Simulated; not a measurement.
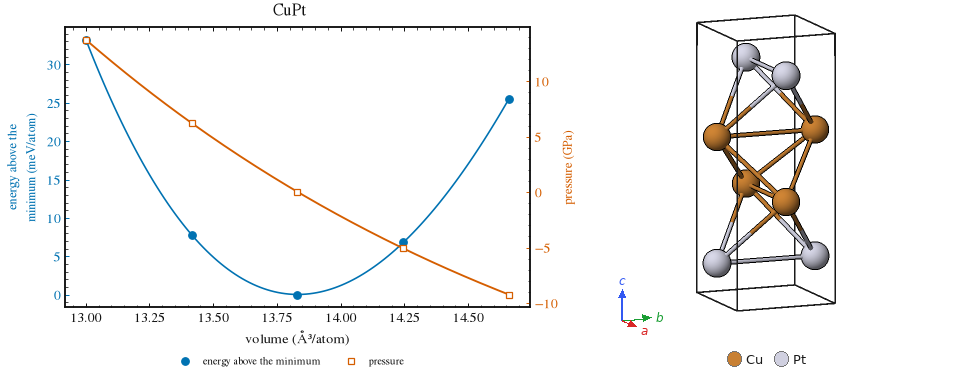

Plotted: energy above the minimum and pressure against volume for CuPt, space group P4/nmm (No. 129) (cell built by us, not taken from a database). The conventional cell is drawn beside the plot.

Structure:
```yaml
crystal:
  lattice:
    - [2.77261, 0.00000, 0.00000]
    - [0.00000, 2.77261, 0.00000]
    - [0.00000, 0.00000, 7.19640]
  atoms:
    - { symbol: Cu, position: [0.00000, 0.50000, 0.38971] }
    - { symbol: Cu, position: [0.50000, 0.00000, 0.61029] }
    - { symbol: Pt, position: [0.00000, 0.50000, 0.85756] }
    - { symbol: Pt, position: [0.50000, 0.00000, 0.14244] }
```

Calculation: third-order Birch-Murnaghan fit to density functional energies at scaled volumes of the given relaxed cell, shape and atoms relaxed at each volume; energies count from the fitted minimum; plane waves with PAW datasets, Γ-centred k mesh. Level: PBE, no spin polarisation.

```tsv
setting	value
wave cutoff	420 eV
k mesh	16×16×8
occupations	Gaussian
smearing width	0.1 eV
```

**Give the fitted equation-of-state parameters.**

A third-order Birch–Murnaghan fit gives V0 = 13.83 Å³/atom, B0 = 187 GPa and B′ = 5.5.

**Read off the course of the pressure.**

It falls from 13.72 GPa at volume 13.001 Å³/atom to −9.24 GPa at 14.660 Å³/atom, and changes sign near 13.83 Å³/atom.

Wall-clock times with 4 atoms in the input, where recorded: PBE cell relaxation, 62 s; PBE fixed-volume relaxation (4 runs), 2.2 to 2.5 min each. They ran on one thread of Arm Neoverse V1. The times give a sense of scale, and aren't a controlled comparison. The hosts were shared, and the program was a development build.
